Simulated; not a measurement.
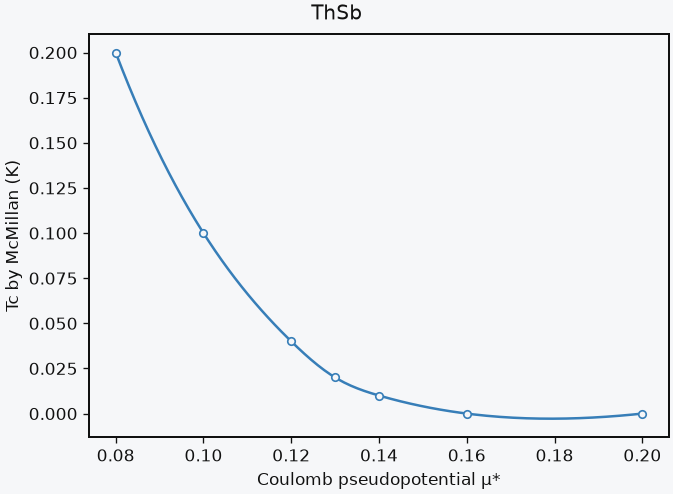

The picture above shows the Tc by McMillan against Coulomb pseudopotential μ* for ThSb, space group Fm-3m (No. 225) (cell built by us, not taken from a database).

Starting cell:
```
CELL_PARAMETERS angstrom
0.00000 3.18482 3.18482
3.18482 0.00000 3.18482
3.18482 3.18482 0.00000
ATOMIC_POSITIONS crystal
Th 0.50000 0.50000 0.50000
Sb 0.00000 0.00000 0.00000
```

How it was computed, with an electronic-structure code: plane-wave density functional theory, PAW datasets, Methfessel-Paxton smearing 0.2 eV: electron-phonon coupling from a displaced supercell and closed forms of the transition temperature against the Coulomb pseudopotential; spin fluctuations left out. Level: PBE, no spin polarisation.

PAW set soft_2; wave cutoff 420 eV; k mesh 10×10×10; supercell (2, 2, 2); fine mesh 20×20×20.

Question: How does the Tc by McMillan vary with Coulomb pseudopotential μ*?

Answer: It falls from 0.20 K at Coulomb pseudopotential μ* 0.08 to 0.00 K at 0.20.

Question: What does the calculation give for the electron-phonon coupling λ?

Answer: 0.322.

Keep in mind: no spin-orbit coupling, which matters for these elements; not converged in the fine mesh; small supercell, couplings not converged in it.

The computed values:

| Coulomb pseudopotential μ* | Tc by McMillan (K) |
| --- | --- |
| 0.08 | 0.20 |
| 0.10 | 0.10 |
| 0.12 | 0.04 |
| 0.13 | 0.02 |
| 0.14 | 0.01 |
| 0.16 | 0.00 |
| 0.20 | 0.00 |

The PBE phonon run behind this needed 58 s of wall time on 8 threads of AMD EPYC 7R43 (Zen 3), with a peak memory of 3.5 GiB. Launch command: `dft run input.yaml --threads 8 --pin off --max-ram 15360MiB --backend cpu --events-out ev --progress --plain --runs-dir out`. The host was shared, and the program was a development build.
